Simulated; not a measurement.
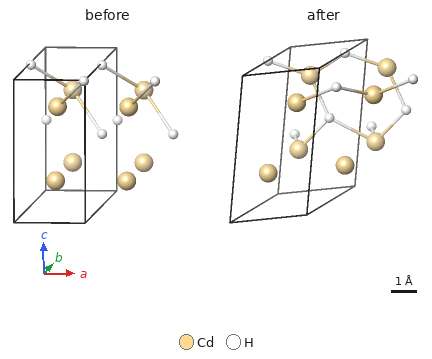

The structure of crystalline CdH (a generated structure, set up in P1) (coarse preliminary run) before (left) and after (right) a relaxation, at one scale.

Style: ball-and-stick. Shown: the cell of the calculation, repeated 2 × 1 × 1 with one cell outlined, slightly off an axis.

Theory: DFT PBE, scalar-relativistic, plane waves, PAW.

The input:
```yaml
crystal:
  lattice:
    - [-0.063872185, -3.0046218467, -0.0507639749]
    - [-6.2080903463, -0.1277443701, 0.0202060637]
    - [0.0202060637, -0.1015279498, -6.106045408]
  atoms:
    - { symbol: Cd, position: [0.4980350425, 0.7432012844, 0.7628708232] }
    - { symbol: Cd, position: [0.4927472554, 0.7504751856, 0.2534276095] }
    - { symbol: Cd, position: [0.5063999995, 0.2422717395, 0.7584647056] }
    - { symbol: Cd, position: [0.4741831121, 0.2518773836, 0.2386555481] }
    - { symbol: H, position: [-0.0142154671, 0.9986095393, 0.9943062678] }
    - { symbol: H, position: [0.0149867745, 0.9934422941, 0.4945195324] }
    - { symbol: H, position: [0.0131457303, 0.5144574162, -0.0116115371] }
    - { symbol: H, position: [1.0147175528, 0.5056651574, 0.5093670506] }
basis:
  ecutwfc: 420
kpoints:
  mp_grid: { grid: [8, 4, 4] }
hamiltonian:
  xc: pbe
scf:
  occupations: { method: gaussian, width: 0.2 }
  lower_state_search: "off"
output:
  forces: true
  stress: true
  eigenvalues: true
relax:
  adjacent_minimum: "off"
  f_tol: 0.025
  max_steps: 60
  cell: { stress_tol: 0.25 }
```

Command:
```bash
dft run input.yaml --threads 1 --pin off --max-ram 2048MiB --backend cpu --events-out ev --progress --plain --runs-dir out
```

Describe what moved and what it gained.

Answer. The run was cut off at its time limit before the relaxation converged, so the last structure is only a point on the way. The energy falls by 280 meV per atom in 9 geometry steps. The largest force component goes from 0.29 to 0.26 eV/Å. The pressure goes from −0.88 to −0.01 GPa. The atom that moves furthest relative to the cell is H5 (1.07 Å roughly along [2 0 −1]). By element the largest moves are H 1.07 Å, Cd 0.81 Å. The drawn cell changes as follows: a 3.006 → 3.229 Å (+7.4 %), b 6.209 → 6.477 Å (+4.3 %), c 6.107 → 6.372 Å (+4.3 %), α 90.4° → 92.9°, β 88.1° → 78.2°, γ 87.6° → 76.7°; the volume changes by +10.9 %. Near-neighbour distances that change, for instance: Cd2–H8 2.685 → 1.960 Å, Cd1–H5 2.551 → 1.907 Å, Cd1–H8 2.570 → 1.945 Å, Cd1–H7 2.509 → 1.898 Å. New near contacts form: Cd1–H5 (2.55 → 1.91 Å), Cd1–H7 (2.51 → 1.90 Å), Cd2–H6 (2.48 → 1.91 Å), Cd2–H8 (2.69 → 1.96 Å). The space group stays P1 (No. 1). Cost: 7.2 min on 1 thread of Arm Neoverse V1, with other jobs on the host, peak memory 0.52 GiB.
